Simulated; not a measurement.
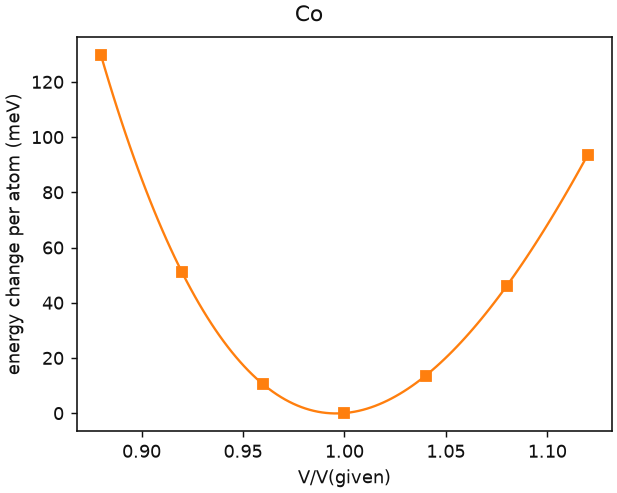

The figure shows the energy change per atom against V/V(given) for Co, space group Im-3m (No. 229).

Structure:
```
Co
1.0
    -1.39113    1.39113    1.39113
     1.39113   -1.39113    1.39113
     1.39113    1.39113   -1.39113
Co
1
Cartesian
  0.0000 0.0000 0.0000
```

Calculation: plane-wave DFT, scalar-relativistic PAW made under PBE with cores redone for the functional, no dispersion; the given relaxed cell is scaled uniformly, energy at zero smearing counts from the unscaled cell, pressure at the given Fermi-Dirac smearing is positive in compression. Level: revPBE, no spin polarisation.

- wave cutoff: 420 eV
- smearing width: 0.1 eV
- k mesh: 18×18×18

V(given) is 10.77 Å³/atom.

From this curve and the settings, what does the calculation give for the pressure at the same points?

The pressure falls from 38.49 GPa at V/V(given) 0.88 to −19.12 GPa at 1.12, and changes sign near 1.00.

```csv
V/V(given),pressure (GPa)
0.88,38.49
0.92,22.60
0.96,10.01
1.00,0.02
1.04,-7.90
1.08,-14.18
1.12,-19.12
```

Caveats: held non-magnetic: a magnetic state may lie lower.

Timing: 7 timed runs behind this (revPBE equation of state) needed 0.8 to 1.1 s of wall time each (median 0.88 s), on 2 threads of Arm Neoverse V2. The hosts were shared, and the program was a development build.
